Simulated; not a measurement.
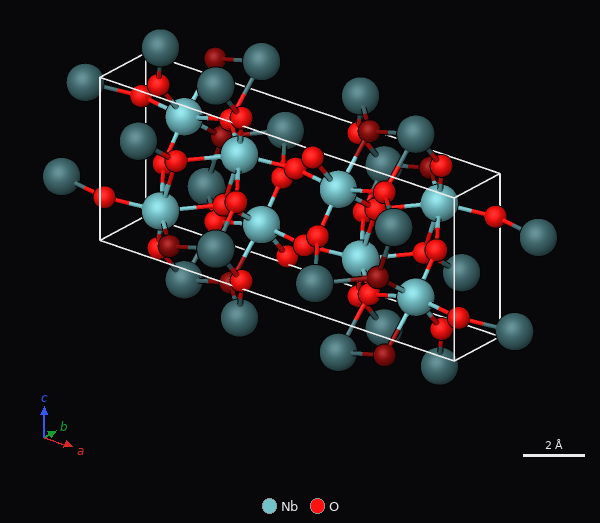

Figure 1. The starting structure (ball-and-stick view of the cell 2 times as large as that of the calculation, set on its symmetry axes, seen slightly off an axis; neighbours outside the cell are drawn fainter). Near neighbours in the crystal (not all of them lie inside the picture): Nb has 6 O at 1.78 to 2.18 Å; O has 2 Nb at 1.78 to 2.05 Å; O has 3 Nb at 1.94 to 2.18 Å.

# Geometry relaxation, with input and output: Nb2O5 (part 1 of 2)

- system: Nb2O5 (C2/c, 14 atoms in the cell)
- method: DFT, PBE, plane-wave PAW, default files, scalar-relativistic, frozen cores, no spin polarisation

It belongs to a series of runs on one base structure; here: z stretched by -2 %, ions relaxed.

**What the program printed**
```
Warning: output.stress: scf.convergence.dr2_threshold = 1e-7 eV (the SCF's general default) is looser than the 1.4e-9 eV advised for a printed stress (1e-10 eV for each atom of the cell: 14). What an SCF threshold leaves in a stress goes as its square root, and in the free energy as the threshold itself, and one threshold admits the most on a small cell: of the crystals measured, under no hybrid functional and no lock of the moments, on runs that ended without the residual-converged pass, on stresses that held no estimate of that error, the worst erred by over 100 MPa in a component at 1e-7 eV an atom and by under 5 at 1e-10. Every solve of this run answers to scf.convergence.dr2_threshold, and the tensor of one is reported: a single SCF on the reported geometry and on this run's grids (its basis.xc_grid and basis.ecutrho_ratio typed), with scf.convergence.dr2_threshold at 1.4e-9 eV or tighter, prints it and tightens no other solve. Else set scf.convergence.dr2_threshold to 1.4e-9 eV or tighter. The threshold is an SCF's pass mark: one that does not reach it within its budget of iterations ends unconverged, or closes short of it on a stop that the run arms, and scf.convergence.dr2_threshold's page says what that costs each kind of run
Nb: output.efg is read without spin–orbit coupling, which moves field gradients at and beside such atoms by some per cent and up to a factor of two; PAW files take it under magnetization.noncollinear and magnetization.spin_orbit
Engine: dft, x86_64-unknown-linux-gnu
Pseudopotentials: kind: paw
Pseudopotential: Nb, paw, valence charge 13, recommended cutoff 420 eV (normal), Nb.paw
Pseudopotential: O, paw, valence charge 6, recommended cutoff 420 eV (normal), O.paw
Functional definition: PBE
  parameter kappa = 0.804
  parameter beta = 0.06672455060314922
  exchange = pbe_x(kappa = kappa, mu = beta*pi^2/3)
  correlation = pbe_c(beta = beta)
Crystal: 14 atoms, lattice volume = 163.441 Å³
Basis set: ecut = 420 eV, 3185 PW (Γ), exchange–correlation on 96×96×80 points (8 copies of the dense FFT grid, shifted against one another)
Bands: 70, of which v1, the nominal top of the filled ones, is band 56 counted from 1 (55 counted from 0)
Symmetry: 4 space group operations
Space group: C2/c (ITA 15), of the structure as read, at distance tolerance 5.5e-5 Å
k-points: 39 of 125
Non-local potential: Nb, projectors of the file, l = 0: 3, l = 1: 2, l = 2: 2, l = 3: 1
Non-local potential: O, projectors of the file, l = 0: 2, l = 1: 2, l = 2: 1
PAW form: soft (Blöchl's): semilocal exchange-correlation on the pseudo side does not see the compensation charge
PAW one-centre angular grid: Nb, 590 points (default); XC on 64 Gauss nodes
PAW one-centre angular grid: O, 110 points (default); XC on 64 Gauss nodes
Initial density: superposition of atomic densities (neutral atoms: chi_scale 0, normalization atom), corrected by the library's trained network
Initial wavefunctions: pseudopotential atomic-orbital guess
Functional: x = pbe(κ = 0.804, μ = 0.2195149727645171), c = pbe(β = 0.06672455060314922)
SCF iter   1: F=—  HF=-23895.562906 eV  |F-HF|=—  |Δ(HF+E_count)|=         —  Δρ=5.44e-3  dr2=3.99e-2  ethr=1.77e-3  ⟨swp⟩=6.0  Hψ=10130  notcnv=0  defer=74
preconditioner: auto → Resta (q_TF=auto, 2.562 Å⁻¹)  ε∞=6.8  [insulator: Δε(μ)=2.765 eV  Ē_g=10.798 eV  σ=0.020 eV  W_gap=1.00  n_scr=40 (ndim 8)  ℏωp=26.0 eV  f_vac=0.036  D(μ)=0.00/eV (n_scr^D=0)  ε∞_Penn≈6.8]
SCF iter   2: F=—  HF=-23895.560657 eV  |F-HF|=—  |Δ(HF+E_count)|=   2.25e-3  Δρ=2.80e-3  dr2=5.98e-3  ethr=3.56e-5  ⟨swp⟩=2.0  Hψ=4633  notcnv=0  defer=299
SCF iter   3: F=—  HF=-23895.560732 eV  |F-HF|=—  |Δ(HF+E_count)|=   7.44e-5  Δρ=1.34e-3  dr2=1.42e-3  ethr=5.34e-6  ⟨swp⟩=2.0  Hψ=3922  notcnv=0  defer=299
SCF iter   4: F=—  HF=-23895.561169 eV  |F-HF|=—  |Δ(HF+E_count)|=   4.37e-4  Δρ=4.36e-4  dr2=2.39e-4  ethr=1.27e-6  ⟨swp⟩=2.5  Hψ=3873  notcnv=0  defer=299
SCF iter   5: F=—  HF=-23895.561201 eV  |F-HF|=—  |Δ(HF+E_count)|=   3.23e-5  Δρ=1.30e-4  dr2=3.28e-5  ethr=2.14e-7  ⟨swp⟩=2.0  Hψ=3620  notcnv=0  defer=299
SCF iter   6: F=-23895.561206 eV  HF=-23895.561205 eV  |F-HF|=8.11e-7  |Δ(HF+E_count)|=   4.36e-6  Δρ=3.94e-5  dr2=2.91e-6  ethr=8.93e-9  ⟨swp⟩=10.0  Hψ=20266  notcnv=0
SCF 1 converged in 6 iterations: F = -23895.561206 eV  dr2 = 2.91e-6
  Residual-converged pass: ⟨swp⟩=1.0  Hψ=2887  notcnv=0  max |occ|·‖R‖ = 7.1e-9 eV (tolerance 1.0e-8 eV)  dr2=2.91e-6  dr2_onsite=5.57e-8  max |Δocc| = 0.0e0
  greatest PAW one-centre occupation: 0.999 electrons in one spin orbital (limit 2), on the Nb atom at site 3 (counted from 0), in its partial waves of l = 0
relax step   1: F+E_penalty+E_count = -23895.56120610 eV  Δ(F+E_penalty+E_count) = +0.000e0 eV  max|allowed force component| = 6.473e-1 eV/Å  Δτ_max = 0.0000 Å  (6 SCF iters, dr2 threshold 1.00e-5 eV, accepted)
Initial density: handed on by an earlier stage of this run
Initial wavefunctions: those handed on with the density
iter 1 solved again at ethr=1.95e-5 eV; its pass at ethr=3.10e-3 eV (dr2=2.18e-2 eV) is discarded
SCF iter   1: F=—  HF=-23895.614157 eV  |F-HF|=—  |Δ(HF+E_count)|=         —  Δρ=5.00e-3  dr2=2.27e-2  ethr=1.95e-5  ⟨swp⟩=2.0  Hψ=8526  notcnv=0  defer=299
preconditioner: auto → Resta (q_TF=auto, 2.562 Å⁻¹)  ε∞=6.8  [insulator: Δε(μ)=2.794 eV  Ē_g=10.763 eV  σ=0.020 eV  W_gap=1.00  n_scr=40 (ndim 8)  ℏωp=26.0 eV  f_vac=0.033  D(μ)=0.00/eV (n_scr^D=0)  ε∞_Penn≈6.8]
SCF iter   2: F=—  HF=-23895.611390 eV  |F-HF|=—  |Δ(HF+E_count)|=   2.77e-3  Δρ=2.69e-3  dr2=5.97e-3  ethr=1.95e-5  ⟨swp⟩=2.1  Hψ=3656  notcnv=0  defer=299
SCF iter   3: F=—  HF=-23895.611202 eV  |F-HF|=—  |Δ(HF+E_count)|=   1.87e-4  Δρ=1.46e-3  dr2=3.34e-3  ethr=5.33e-6  ⟨swp⟩=2.0  Hψ=4077  notcnv=0  defer=299
SCF iter   4: F=—  HF=-23895.610702 eV  |F-HF|=—  |Δ(HF+E_count)|=   5.00e-4  Δρ=2.64e-4  dr2=1.01e-4  ethr=2.98e-6  ⟨swp⟩=2.0  Hψ=3686  notcnv=0  defer=299
SCF iter   5: F=—  HF=-23895.610722 eV  |F-HF|=—  |Δ(HF+E_count)|=   1.98e-5  Δρ=1.59e-4  dr2=4.32e-5  ethr=9.04e-8  ⟨swp⟩=2.0  Hψ=4308  notcnv=0  defer=299
SCF iter   6: F=-23895.610719 eV  HF=-23895.610718 eV  |F-HF|=1.51e-6  |Δ(HF+E_count)|=   4.47e-6  Δρ=4.73e-5  dr2=3.62e-6  ethr=2.34e-8  ⟨swp⟩=10.0  Hψ=22624  notcnv=0
SCF 2 converged in 6 iterations: F = -23895.610719 eV  dr2 = 3.62e-6
relax step   2: F+E_penalty+E_count = -23895.61071905 eV  Δ(F+E_penalty+E_count) = -4.951e-2 eV  max|allowed force component| = 1.964e-1 eV/Å  Δτ_max = 0.0359 Å  (6 SCF iters, dr2 threshold 2.62e-5 eV, accepted)
SCF iter   1: F=—  HF=-23895.615884 eV  |F-HF|=—  |Δ(HF+E_count)|=         —  Δρ=9.52e-4  dr2=1.17e-3  ethr=1.35e-5  ⟨swp⟩=2.5  Hψ=5256  notcnv=0  defer=295
preconditioner: auto → Resta (q_TF=auto, 2.562 Å⁻¹)  ε∞=6.9  [insulator: Δε(μ)=2.790 eV  Ē_g=10.737 eV  σ=0.020 eV  W_gap=1.00  n_scr=40 (ndim 8)  ℏωp=26.0 eV  f_vac=0.033  D(μ)=0.00/eV (n_scr^D=0)  ε∞_Penn≈6.9]
SCF iter   2: F=—  HF=-23895.615872 eV  |F-HF|=—  |Δ(HF+E_count)|=   1.17e-5  Δρ=5.52e-4  dr2=3.44e-4  ethr=1.04e-6  ⟨swp⟩=1.0  Hψ=3159  notcnv=0  defer=295
SCF iter   3: F=—  HF=-23895.615844 eV  |F-HF|=—  |Δ(HF+E_count)|=   2.88e-5  Δρ=3.69e-4  dr2=2.34e-4  ethr=3.07e-7  ⟨swp⟩=2.0  Hψ=3899  notcnv=0  defer=295
SCF iter   4: F=—  HF=-23895.615805 eV  |F-HF|=—  |Δ(HF+E_count)|=   3.83e-5  Δρ=6.68e-5  dr2=5.26e-6  ethr=2.09e-7  ⟨swp⟩=2.0  Hψ=3609  notcnv=0  defer=295
SCF iter   5: F=-23895.615806 eV  HF=-23895.615807 eV  |F-HF|=8.48e-7  |Δ(HF+E_count)|=   1.63e-6  Δρ=2.91e-5  dr2=1.40e-6  ethr=2.15e-9  ⟨swp⟩=9.0  Hψ=18416  notcnv=0
SCF 3 converged in 5 iterations: F = -23895.615806 eV  dr2 = 1.40e-6
relax step   3: F+E_penalty+E_count = -23895.61580616 eV  Δ(F+E_penalty+E_count) = -5.087e-3 eV  max|allowed force component| = 8.147e-2 eV/Å  Δτ_max = 0.0109 Å  (5 SCF iters, dr2 threshold 2.41e-6 eV, accepted)
SCF iter   1: F=—  HF=-23895.617507 eV  |F-HF|=—  |Δ(HF+E_count)|=         —  Δρ=2.12e-3  dr2=4.25e-3  ethr=1.37e-5  ⟨swp⟩=3.0  Hψ=5997  notcnv=0  defer=297
preconditioner: auto → Resta (q_TF=auto, 2.562 Å⁻¹)  ε∞=6.9  [insulator: Δε(μ)=2.786 eV  Ē_g=10.726 eV  σ=0.020 eV  W_gap=1.00  n_scr=40 (ndim 8)  ℏωp=26.0 eV  f_vac=0.032  D(μ)=0.00/eV (n_scr^D=0)  ε∞_Penn≈6.9]
SCF iter   2: F=—  HF=-23895.616880 eV  |F-HF|=—  |Δ(HF+E_count)|=   6.28e-4  Δρ=1.04e-3  dr2=9.38e-4  ethr=3.79e-6  ⟨swp⟩=2.6  Hψ=4398  notcnv=0  defer=297
SCF iter   3: F=—  HF=-23895.616778 eV  |F-HF|=—  |Δ(HF+E_count)|=   1.02e-4  Δρ=5.34e-4  dr2=2.56e-4  ethr=8.38e-7  ⟨swp⟩=2.0  Hψ=3621  notcnv=0  defer=297
SCF iter   4: F=—  HF=-23895.616916 eV  |F-HF|=—  |Δ(HF+E_count)|=   1.38e-4  Δρ=8.39e-5  dr2=1.40e-5  ethr=2.29e-7  ⟨swp⟩=2.1  Hψ=3632  notcnv=0  defer=297
SCF iter   5: F=—  HF=-23895.616918 eV  |F-HF|=—  |Δ(HF+E_count)|=   1.65e-6  Δρ=4.38e-5  dr2=2.77e-6  ethr=1.25e-8  ⟨swp⟩=2.0  Hψ=4254  notcnv=0  defer=297
SCF iter   6: F=-23895.616917 eV  HF=-23895.616917 eV  |F-HF|=2.41e-7  |Δ(HF+E_count)|=   2.69e-7  Δρ=1.74e-5  dr2=5.47e-7  ethr=5.46e-10  ⟨swp⟩=9.0  Hψ=18310  notcnv=0
SCF 4 converged in 6 iterations: F = -23895.616917 eV  dr2 = 5.47e-7
  greatest PAW one-centre occupation: 0.999 electrons in one spin orbital (limit 2), on the Nb atom at site 2 (counted from 0), in its partial waves of l = 0
relax step   4: F+E_penalty+E_count = -23895.61691714 eV  Δ(F+E_penalty+E_count) = -1.111e-3 eV  max|allowed force component| = 9.506e-2 eV/Å  Δτ_max = 0.0109 Å  (6 SCF iters, dr2 threshold 6.11e-7 eV, accepted)
SCF iter   1: F=—  HF=-23895.617686 eV  |F-HF|=—  |Δ(HF+E_count)|=         —  Δρ=8.55e-4  dr2=6.52e-4  ethr=6.17e-6  ⟨swp⟩=2.0  Hψ=5201  notcnv=0  defer=297
preconditioner: auto → Resta (q_TF=auto, 2.562 Å⁻¹)  ε∞=6.9  [insulator: Δε(μ)=2.783 eV  Ē_g=10.719 eV  σ=0.020 eV  W_gap=1.00  n_scr=40 (ndim 8)  ℏωp=26.0 eV  f_vac=0.032  D(μ)=0.00/eV (n_scr^D=0)  ε∞_Penn≈6.9]
SCF iter   2: F=—  HF=-23895.617748 eV  |F-HF|=—  |Δ(HF+E_count)|=   6.18e-5  Δρ=4.00e-4  dr2=1.79e-4  ethr=5.83e-7  ⟨swp⟩=2.8  Hψ=4653  notcnv=0  defer=297
SCF iter   3: F=—  HF=-23895.617727 eV  |F-HF|=—  |Δ(HF+E_count)|=   2.04e-5  Δρ=2.28e-4  dr2=5.09e-5  ethr=1.60e-7  ⟨swp⟩=2.0  Hψ=3368  notcnv=0  defer=297
SCF iter   4: F=—  HF=-23895.617721 eV  |F-HF|=—  |Δ(HF+E_count)|=   6.20e-6  Δρ=4.39e-5  dr2=3.54e-6  ethr=4.54e-8  ⟨swp⟩=2.1  Hψ=3617  notcnv=0  defer=297
SCF iter   5: F=-23895.617720 eV  HF=-23895.617721 eV  |F-HF|=8.60e-7  |Δ(HF+E_count)|=   9.82e-9  Δρ=2.77e-5  dr2=1.25e-6  ethr=1.39e-9  ⟨swp⟩=9.0  Hψ=18436  notcnv=0
SCF 5 converged in 5 iterations: F = -23895.617720 eV  dr2 = 1.25e-6
relax step   5: F+E_penalty+E_count = -23895.61772016 eV  Δ(F+E_penalty+E_count) = -8.030e-4 eV  max|allowed force component| = 1.443e-2 eV/Å  Δτ_max = 0.0037 Å  (5 SCF iters, dr2 threshold 1.55e-6 eV, accepted)
iter 1 solved again at ethr=1.12e-9 eV; its pass at ethr=3.10e-3 eV (dr2=1.25e-6 eV) is discarded
SCF iter   1: F=—  HF=-23895.617710 eV  |F-HF|=—  |Δ(HF+E_count)|=         —  Δρ=2.77e-5  dr2=1.25e-6  ethr=1.12e-9  ⟨swp⟩=1.0  Hψ=6630  notcnv=0  defer=297
preconditioner: auto → Resta (q_TF=auto, 2.562 Å⁻¹)  ε∞=6.9  [insulator: Δε(μ)=2.784 eV  Ē_g=10.721 eV  σ=0.020 eV  W_gap=1.00  n_scr=40 (ndim 8)  ℏωp=26.0 eV  f_vac=0.032  D(μ)=0.00/eV (n_scr^D=0)  ε∞_Penn≈6.9]
SCF iter   2: F=—  HF=-23895.617721 eV  |F-HF|=—  |Δ(HF+E_count)|=   1.12e-5  Δρ=1.11e-5  dr2=2.20e-7  ethr=1.12e-9  ⟨swp⟩=2.0  Hψ=3986  notcnv=0  defer=297
SCF iter   3: F=-23895.617721 eV  HF=-23895.617721 eV  |F-HF|=7.48e-9  |Δ(HF+E_count)|=   8.89e-9  Δρ=6.19e-6  dr2=8.77e-8  ethr=8.93e-11  ⟨swp⟩=8.0  Hψ=15363  notcnv=0
SCF 6 converged in 3 iterations: F = -23895.617721 eV  dr2 = 8.77e-8
relax step   6: F+E_penalty+E_count = -23895.61772092 eV  Δ(F+E_penalty+E_count) = -7.590e-7 eV  max|allowed force component| = 1.446e-2 eV/Å  Δτ_max = 0.0000 Å  (3 SCF iters, accepted)
```

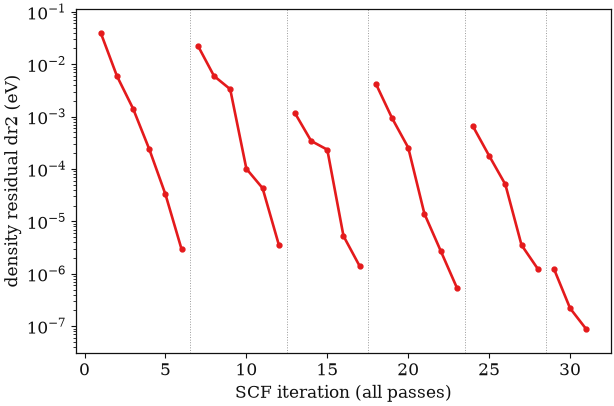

Figure 2. Convergence of the self-consistent field: density residual dr2 against the SCF iteration. The dotted lines part the SCF passes of the relaxation: geometry steps, rejected trials and re-solves on a re-selected basis. The 6 passes take 3 to 6 iterations each, 31 in all.

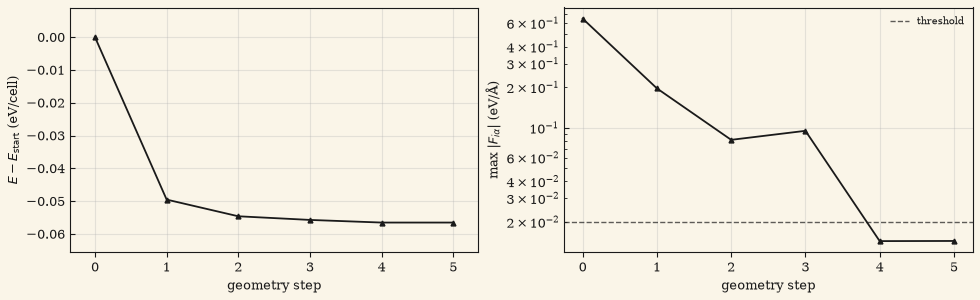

Figure 3. Progress of the relaxation, step by step (the first geometry is step 0 here and step 1 in the log).

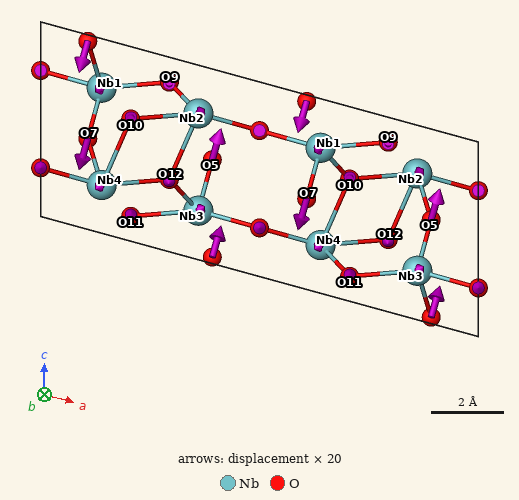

Figure 4. The starting structure with the displacements as pink arrows, magnified 20 times (ball-and-stick view of the cell 2 times as large as that of the calculation, set on its symmetry axes, along the b axis). The largest moves, 0.049 Å, are those of O5, O6, O7 and O8. By element the largest moves are O 0.049 Å, Nb 0.014 Å. The lattice vectors keep their values. Distances before and after: Nb1–O7 1.779 → 1.807 Å, Nb1–O11 2.184 → 2.189 Å, Nb1–O10 1.941 → 1.946 Å, Nb1–O9 2.111 → 2.115 Å. The space group stays C2/c (No. 15). Over 5 geometry steps the energy falls by 56.5 meV per cell of the calculation. The largest force component goes from 0.65 to 0.014 eV/Å. (Atoms are counted from 1 in the order of the input.)

```
NSCF: frozen V_eff on 39 k-points
the band table was solved once a step of the walk had ended and its energy, with any forces and stress, was formed, with the checks that follow a solve (12572 applications of the Hamiltonian). They found nothing against the state; the energy, forces and stress were not computed again (output.eigenvalues in the input reference)
SCF converged after 3 iterations
Free energy (F): -23895.617721 eV
Harris-Foulkes:  -23895.617721 eV  (|F-HF|=7.48e-9)
Internal energy: -23895.617721 eV  (E = F + TS)
E sigma→0 (E₀):  -23895.617721 eV
Fermi energy:    10.116097 eV
--- Per-component energies (eV) ---
  E_band       = -670.126547
  E_kinetic    = 3331.760998
  E_local      = -7276.671693  (includes V_loc(G=0)·N_el)
  E_nonlocal   = 938.156747
  E_hartree    = 2455.157261
  E_xc         = -1440.948983
  E_vxc        = -1793.901178  (∫ρ·V_xc dr)
  E_paw        = -13868.172728  (= ΣΔE_a)
  E_vpaw       = -779.811351  (= ΣTr[D̂ρ^β])
  E_aug_tail   = 0.024603  (compensation charges beyond the density's cutoff)
  E_ewald      = -8034.923926
  E_smearing   = -0.000000  (= −TS)
  E_closure    = -0.000000  (closes the sum)
  Σ components = -23895.617721   (vs F -23895.617721, Δ=0.00e0)
--- Forces (eV/Å), atoms counted from 1 ---
  atom   1  Nb    -0.00218543    -0.01029546    -0.01030827
  atom   2  Nb     0.00218543    -0.01029546     0.01030827
  atom   3  Nb     0.00218543     0.01029546     0.01030827
  atom   4  Nb    -0.00218543     0.01029546    -0.01030827
  atom   5  O     -0.01362165     0.00086494    -0.00858619
  atom   6  O      0.01362165     0.00086494     0.00858619
  atom   7  O      0.01362165    -0.00086494     0.00858619
  atom   8  O     -0.01362165    -0.00086494    -0.00858619
  atom   9  O     -0.01446018     0.00688266    -0.00994717
  atom  10  O      0.01446018     0.00688266     0.00994717
  atom  11  O      0.01446018    -0.00688266     0.00994717
  atom  12  O     -0.01446018    -0.00688266    -0.00994717
  atom  13  O     -0.00000000     0.00833166    -0.00000000
  atom  14  O      0.00000000    -0.00833166     0.00000000
  max |Σ_I F_I| component: 3.47e-18 eV/Å
--- Stress (GPa, compression-positive) ---
        7.538645       0.000000      -0.731423
        0.000000       6.803066       0.000000
       -0.731424       0.000000       8.450218
  P = ⅓ Tr σ = 7.5973 GPa (75.973 kbar)
--- PAW observables at the nuclei: V_zz in 10²¹ V/m², potentials from the cell's mean, atoms counted from 1 ---
  atom   1  Nb V_zz =    +6.884876   η = 0.2327   by run symmetry: allowed   C_q = -53.2722 MHz
            electrostatic potential = -6134.518219 V   contact ρ = none
  atom   2  Nb V_zz =    +6.884876   η = 0.2327   by run symmetry: allowed   C_q = -53.2722 MHz
            electrostatic potential = -6134.518219 V   contact ρ = none
  atom   3  Nb V_zz =    +6.884876   η = 0.2327   by run symmetry: allowed   C_q = -53.2722 MHz
            electrostatic potential = -6134.518219 V   contact ρ = none
  atom   4  Nb V_zz =    +6.884876   η = 0.2327   by run symmetry: allowed   C_q = -53.2722 MHz
            electrostatic potential = -6134.518219 V   contact ρ = none
  atom   5  O  V_zz =    +1.263627   η = 0.4677   by run symmetry: allowed   C_q = -0.7816 MHz
            electrostatic potential = -625.644982 V   contact ρ = none
  atom   6  O  V_zz =    +1.263627   η = 0.4677   by run symmetry: allowed   C_q = -0.7816 MHz
            electrostatic potential = -625.644982 V   contact ρ = none
  atom   7  O  V_zz =    +1.263627   η = 0.4677   by run symmetry: allowed   C_q = -0.7816 MHz
            electrostatic potential = -625.644982 V   contact ρ = none
  atom   8  O  V_zz =    +1.263627   η = 0.4677   by run symmetry: allowed   C_q = -0.7816 MHz
            electrostatic potential = -625.644982 V   contact ρ = none
  atom   9  O  V_zz =    -3.387865   η = 0.3191   by run symmetry: allowed   C_q = +2.0955 MHz
            electrostatic potential = -625.513553 V   contact ρ = none
  atom  10  O  V_zz =    -3.387865   η = 0.3191   by run symmetry: allowed   C_q = +2.0955 MHz
            electrostatic potential = -625.513553 V   contact ρ = none
  atom  11  O  V_zz =    -3.387865   η = 0.3191   by run symmetry: allowed   C_q = +2.0955 MHz
            electrostatic potential = -625.513553 V   contact ρ = none
  atom  12  O  V_zz =    -3.387865   η = 0.3191   by run symmetry: allowed   C_q = +2.0955 MHz
            electrostatic potential = -625.513553 V   contact ρ = none
  atom  13  O  V_zz =    -2.155645   η = 0.9515   by run symmetry: allowed   C_q = +1.3333 MHz
            electrostatic potential = -625.495316 V   contact ρ = none
  atom  14  O  V_zz =    -2.155645   η = 0.9515   by run symmetry: allowed   C_q = +1.3333 MHz
            electrostatic potential = -625.495316 V   contact ρ = none
--- Band table (eV; the first three rows and the last of 39) ---
```

The run behind this (14 atoms in its input) needed 22 s of wall time on 4 threads of Intel Xeon Platinum 8488C (Sapphire Rapids), with a peak memory of 0.87 GiB. The command was `dft run input.yaml --threads 4 --pin off --max-ram 8192MiB --backend cpu --events-out ev --progress --plain --runs-dir out`. The host was shared, and the program was a development build.
